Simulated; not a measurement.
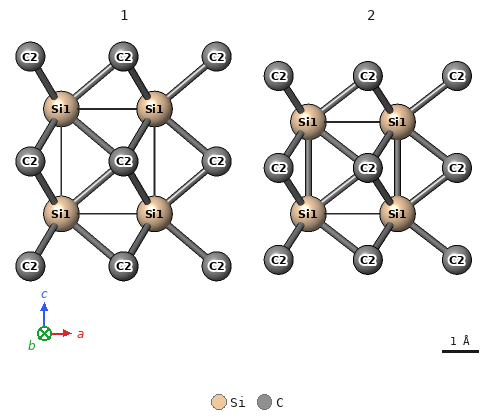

Two geometries of solid SiC (a generated structure, set up in P-6m2) (coarse preliminary run), drawn at one scale. One is the start of a relaxation, the other its converged end. A ball-and-stick model of the cell of the calculation, seen along the b axis.

These are results of DFT PBE, scalar-relativistic, plane waves, PAW, not measurements. Set-up: plane-wave cutoff 420 eV; k-point mesh 6 × 6 × 6; occupations gaussian; smearing width 0.1 eV; no spin polarisation; cell and atoms relaxed; force threshold 0.04 eV/Å; at most 70 steps.

Q: Which of the two is the end point?

A: Structure 2 is the relaxed one. The atoms keep their places relative to the cell (all moves are under 0.005 Å). Cell: a = b 2.994 → 2.865 Å (−4.3 %), c 2.920 → 2.559 Å (−12.4 %). Volume −19.8 %. Near-neighbour distances that change, for instance: Si1–Si1 2.920 → 2.559 Å, Si1–C2 2.263 → 2.091 Å. Among the angles between lasting bonds that change: Si1–C2–Si1 80.4° → 75.4°, C2–Si1–C2 80.4° → 75.4°, C2–Si1–C2 82.8° → 86.5°. The space group stays P-6m2 (No. 187). Over 6 accepted moves (8 points after the start) the energy falls by 269 meV per atom. All forces vanish by symmetry, so only the cell relaxes. The pressure goes from −27.19 to −0.23 GPa. The line search rejected the trial step at point 4 of the run, counted from 0. At 1 point the geometry stayed and the basis and grid were re-selected for the new cell (energy shift of 1.1 meV per atom at most each time).

Timing: a run of the PBE cell relaxation behind this (2 atoms in its input) took 6.1 s of wall time on one thread of Arm Neoverse V2, with a peak memory of 0.26 GiB. The command was `dft run input.yaml --threads 1 --pin off --max-ram 2560MiB --backend cpu --events-out ev --progress --plain --runs-dir out`. The host was shared with other jobs. The program was a development build.
